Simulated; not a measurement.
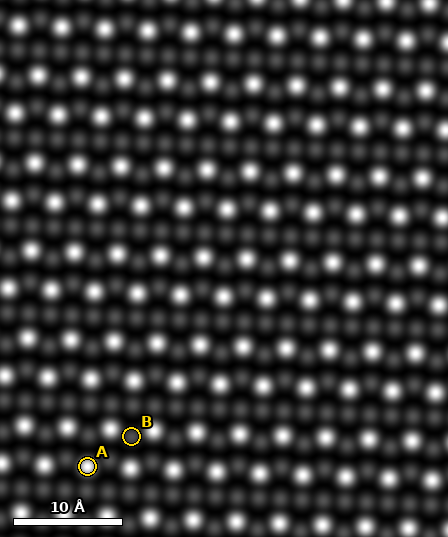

Dark-field STEM-like image of PaAs$_{2}$ (P4/nmm, No. 129) along [100]. Simulation: incoherent imaging, intensity Z^1.7 per atom, probe width 1.16 Å, thin sample. The display is stretched by a gamma of 0.65; percentages refer to the linear signal. Structure: coordinates from a relaxation at fixed volume with DFT PBE, scalar-relativistic, plane waves, PAW.

```yaml
crystal:
  lattice:
    - [4.01445, 0.00000, 0.00000]
    - [0.00000, 4.01445, 0.00000]
    - [0.00000, 0.00000, 8.16074]
  atoms:
    - { symbol: Pa, position: [0.50000, 0.00000, 0.28071] }
    - { symbol: Pa, position: [0.00000, 0.50000, 0.71929] }
    - { symbol: As, position: [0.50000, 0.00000, 0.64067] }
    - { symbol: As, position: [0.00000, 0.50000, 0.35933] }
    - { symbol: As, position: [0.00000, 0.00000, 0.00000] }
    - { symbol: As, position: [0.50000, 0.50000, 0.00000] }
```

What lies under each ring?

Answer. A: Pa (1 Pa per 4.01 Å along the beam; the brightest kind). B: As (1 As per 4.01 Å along the beam; about 20 % of the brightest peak). Brightness is counted from the darkest point of the image.

The PBE fixed-volume relaxation behind this (6 atoms in its input) took 14 s of wall time on 8 threads of Arm Neoverse V1. Launch command: `dft run input.yaml --threads 8 --pin off --max-ram 12288MiB --backend cpu --events-out ev --progress --plain --runs-dir out`. The host was shared, so the time is rough. The program was a development build.
